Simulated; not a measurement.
System: EuO, space group Fm-3m (No. 225) (cell built by us, not taken from a database).

Structure:
```xyz
2
Lattice="0.0000 2.5720 2.5720 2.5720 0.0000 2.5720 2.5720 2.5720 0.0000" Properties=species:S:1:pos:R:3 pbc="T T T"
Eu    2.5720    2.5720    2.5720
O     0.0000    0.0000    0.0000
```

Computed with an electronic-structure code: plane-wave density functional theory, PAW datasets, Gaussian smearing 0.05 eV: magnetic starts at the geometry given; energies counted from the first row's state on a like mesh; signs (u up, d down) over the magnetic atoms in order; propagation vectors in reciprocal vectors of the given cell. Level: LDA, collinear spin. Hubbard U_eff: Eu 6 eV.

- PAW set: soft_2
- wave cutoff: 420 eV
- k mesh of first row: 10×10×10

Key: 1 = ferromagnetic (signs u); 2 = no spin polarisation; 3 = antiferromagnetic, doubled cell, propagation vector 0, 0, 1/2 (signs ud); 4 = antiferromagnetic, doubled cell, propagation vector 0, 1/2, 1/2 (signs ud); 5 = small parallel starting moments (signs u).

Describe the result: the energy relative to the first start of each magnetic start.

Among these starts the lowest are no. 1 and no. 5, which are equal within what the calculation resolves; the next, no. 3, is 9 meV/atom higher. In rising order: no. 1 (0), no. 5 (0), no. 3 (9), no. 4 (10), no. 2 (4317), in meV/atom. The largest moment, in μB, is 6.743 for no. 1, 0.000 for no. 2, 6.733 for no. 3, 6.728 for no. 4 and 6.743 for no. 5. The pressure, in GPa, is −6.80 for no. 1, −21.17 for no. 2, −6.47 for no. 3, −6.51 for no. 4 and −6.80 for no. 5. The gap on the k mesh, in eV, is 0.187 for no. 1, 0.000 for no. 2, 0.841 for no. 3, 0.653 for no. 4 and 0.187 for no. 5.

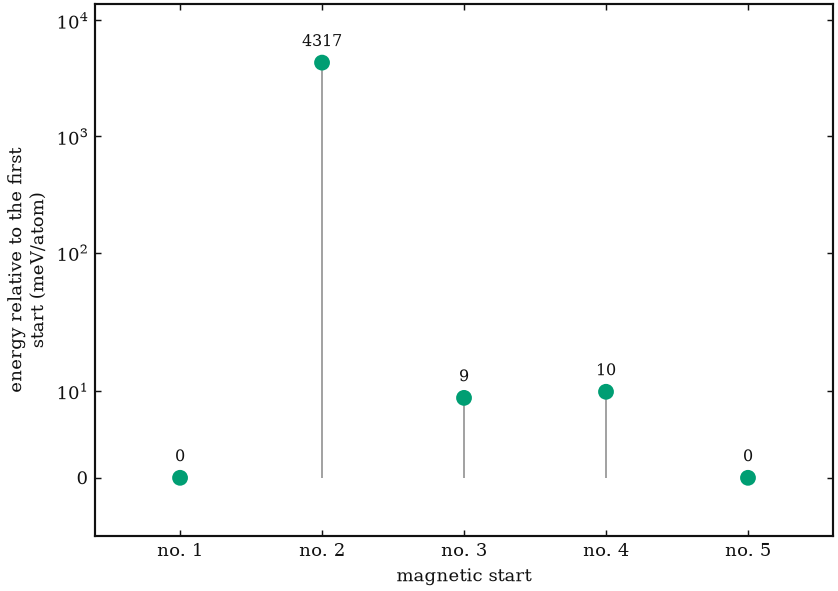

The energy axis is linear near zero and logarithmic beyond.

Cost: 5 of the runs behind this (LDA+U single point; inputs of 2 to 4 atoms) needed 6.4 to 21 s of wall time each (median 11 s), on 4 threads of Intel Xeon at 2.5 GHz (Skylake/Cascade Lake). Launch command: `dft run input.yaml --threads 4 --pin off --max-ram 9216MiB --backend cpu --events-out ev --progress --plain --runs-dir out`. The hosts were shared, so the times are rough. The program was a development build.
